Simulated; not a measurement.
MgZnO4

The calculation's input:

```
crystal:
  lattice:
    - [3.5407563036, 0.0, 0.0]
    - [0.0, 3.5407563036, 0.0]
    - [0.0, 0.0, 4.9891035836]
  atoms:
    - { symbol: Mg, position: [0.0, 0.0, 0.0] }
    - { symbol: Zn, position: [0.5, 0.5, 0.5], spin: 0.13 }
    - { symbol: O, position: [0.5, 0.0, 0.7505994074], spin: 1.04 }
    - { symbol: O, position: [0.0, 0.5, 0.2494005926], spin: 1.04 }
    - { symbol: O, position: [0.5, 0.0, 0.2494005926], spin: 1.04 }
    - { symbol: O, position: [0.0, 0.5, 0.7505994074], spin: 1.04 }
basis:
  ecutwfc: 420
kpoints:
  mp_grid: { grid: [10, 10, 8] }
  band_path:
    path:
      - [[0.0, 0.0, 0.0], [0.0, 0.5, 0.0], [0.5, 0.5, 0.0], [0.0, 0.0, 0.0], [0.0, 0.0, 0.5], [0.0, 0.5, 0.5], [0.5, 0.5, 0.5], [0.0, 0.0, 0.5]]
      - [[0.0, 0.5, 0.0], [0.0, 0.5, 0.5]]
      - [[0.5, 0.5, 0.0], [0.5, 0.5, 0.5]]
    npoints: 14
hamiltonian:
  xc: pbe
scf:
  occupations: { method: gaussian, width: 0.1 }
  n_extra_bands: 15
output:
  forces: true
  stress: true
  eigenvalues: true
  populations: true
  dos: { projected: true, de: 0.02, nscf_kmesh: { grid: [12, 12, 10] } }
  bader: true
  write_density: true
  write_potential: true
  elf: true
  volumetric_format: npy
magnetization:
  spin_polarized: true
checkpoint:
  read: start.run
  write: ck
  compress: false
  write_wavefunctions: false
  write_every: 100000
```

Launched as:

```sh
dft run input.yaml --threads 1 --pin off --max-ram 2560MiB --backend cpu --events-out ev --progress --plain --runs-dir out
```

Below, planes, directions and counts refer to the conventional cell (a = 3.54 Å, b = 3.54 Å, c = 4.99 Å, α = 90.00°, β = 90.00°, γ = 90.00°).

Space group P4/mmm; a structure generated by program, which may or may not match a known phase; spin-polarised.

All numbers below come from an electronic-structure code, DFT PBE, scalar-relativistic, plane waves, PAW.

Core electrons are frozen (PAW), and the valence fields are smoothed inside the atomic spheres.

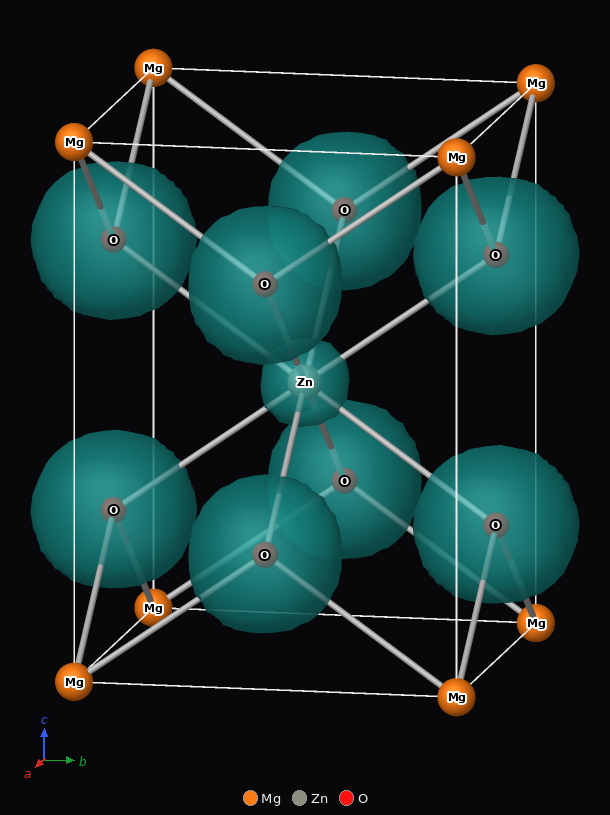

Figure 1. Isosurfaces of the spin density at +0.15 (teal) and −0.15 e/Å³ (pink), seen slightly off an axis. Sticks mark near contacts.

Q: Which atoms carry the moments, and with what signs?

A: The largest spin moments sit on O: +0.9 μB (×4) in one cell of 6 atoms, with smaller moments on other sites: Zn (up to +0.12 μB): parallel moments (a ferromagnetic arrangement) in this solution. The cell of the calculation (6 atoms) carries 4.0 μB of net spin moment. Only one sign reaches the isovalue.

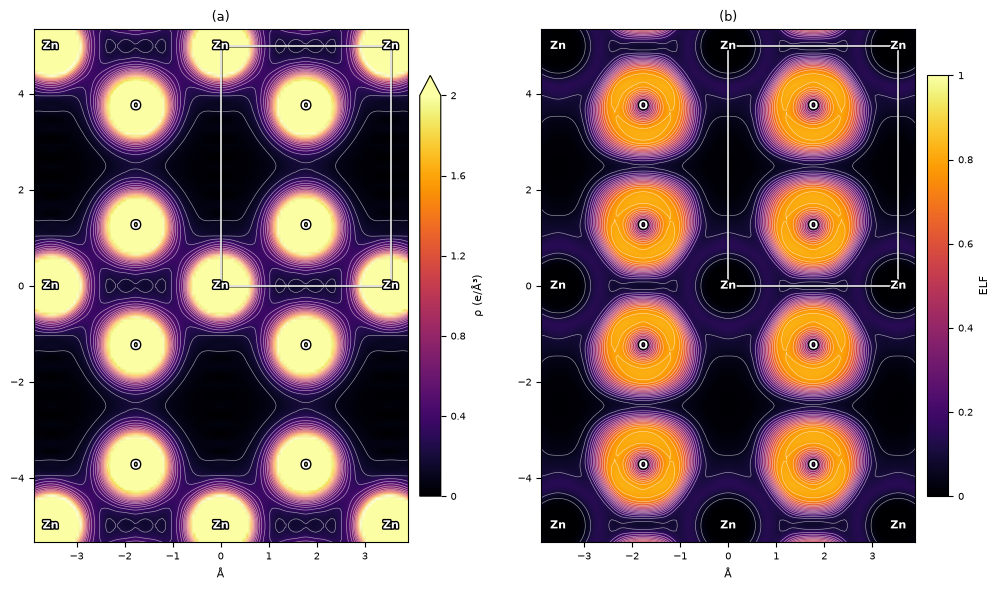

Figure 2. (a) valence electron density; (b) electron localisation function on the (100) plane of the conventional cell.

Q: What do the fields say about this system?

A: Atoms in the plane: Zn and O. Zn–O (2.17 Å): ρ at the midpoint is about 0.37 e/Å³; the ELF peaks at about 0.80 in the valence shell of O, 0.6 Å from its nucleus, and is about 0.15 at the midpoint (no shared electron pair shows on this line). The density dies away to nearly zero in the voids.

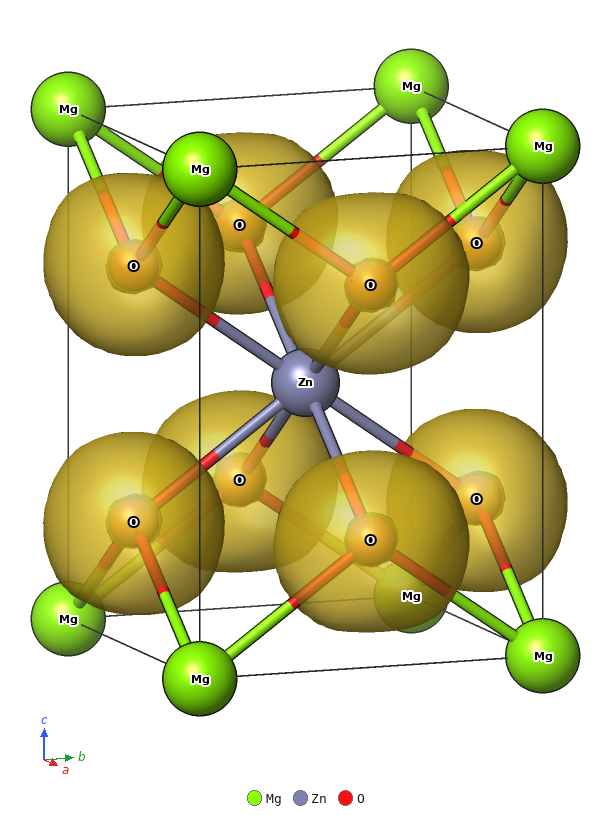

Figure 3. Isosurface of the electron localisation function at 0.6 (yellow), seen slightly off an axis. Core shells and regions of very low density are left out. Sticks mark near contacts.

Q: Describe the localisation domains.

A: At this value the surface marks out four regions wrapped around O (the valence shell of each), counted in one cell of 6 atoms. Any copies at cell faces, edges or corners count once. Profiles from the grid: Mg–O (2.16 Å): the ELF peaks at about 0.85 in the valence shell of O, 0.6 Å from its nucleus, and is about 0.30 at the midpoint (no shared electron pair shows on this line).

Q: Does the calculation make it a metal, or give it a gap?

A: It is metallic or semimetallic at this level of theory: no gap opens.

Q: Which way does charge flow, and how much by Bader's partition?

A: Electrons move from Mg and Zn towards O. Bader charges: Mg +1.74, Zn +1.40 and O −0.79 e.

Timing: the run behind this (6 atoms in its input, 2 SCF iterations) took 99 s (wall time) on one thread of Intel Xeon Platinum 8488C (Sapphire Rapids), with a peak memory of 0.63 GiB. The host was shared, and the program was a development build.
